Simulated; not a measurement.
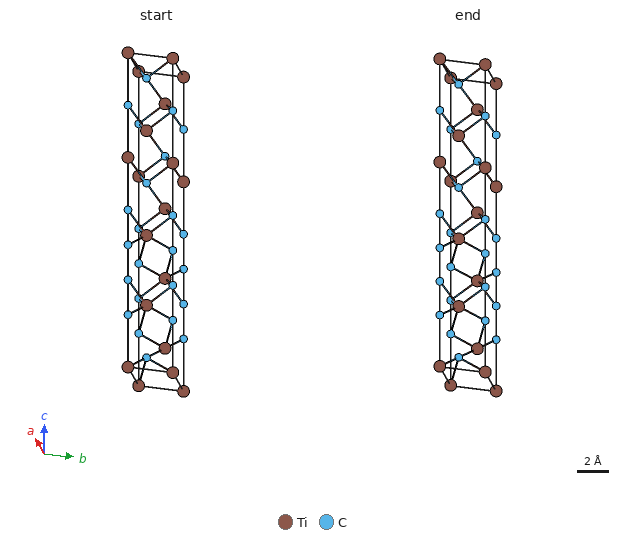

The structure of solid TiC (a generated structure, set up in P3m1) before (left) and after (right) a relaxation, at one scale.

Style: ball-and-stick. Shown: the cell of the calculation, from a free direction.

Case: stacking ABCBCBACB.

Theory: DFT PBE, scalar-relativistic, plane waves, PAW. Settings: plane-wave cutoff 420 eV; k-point mesh 12 × 12 × 2; occupations gaussian; smearing width 0.1 eV; no spin polarisation; cell and atoms relaxed; force threshold 0.01 eV/Å; at most 45 steps.

Question: Summarise the run.

Answer: The run was cut off at its time limit before it had confirmed the relaxation, so the last structure need not be the relaxed one. A C atom moves most relative to the cell: 0.045 Å along −c. By element the largest moves are C 0.045 Å, Ti 0.035 Å. Cell: a = b 3.064 → 3.104 Å (+1.3 %), c 22.517 → 22.024 Å (−2.2 %). Volume +0.4 %. Among the contacts that change: Ti–Ti 3.064 → 3.010 Å, Ti–Ti 3.064 → 3.104 Å, Ti–Ti 3.064 → 3.032 Å, C–Ti 2.166 → 2.152 Å. Bond angles that change, for instance: C–Ti–C 70.5° → 68.0°. The space group stays P3m1 (No. 156). Over 3 geometry steps the energy falls by 4.2 meV per atom. Largest force component: 0.24 eV/Å at the start, 0.14 eV/Å at the end. Pressure: 0.67 GPa at the start and −0.50 GPa at the end.

The PBE cell relaxation behind this (18 atoms in its input) was stopped at its time limit after 13 min of wall time on one thread of AMD EPYC (Zen 3), with a peak memory of 0.76 GiB. Launch command: `dft run input.yaml --threads 1 --pin off --max-ram 2560MiB --backend cpu --events-out ev --progress --plain --runs-dir out`. The host was shared with other jobs. The program was a development build.
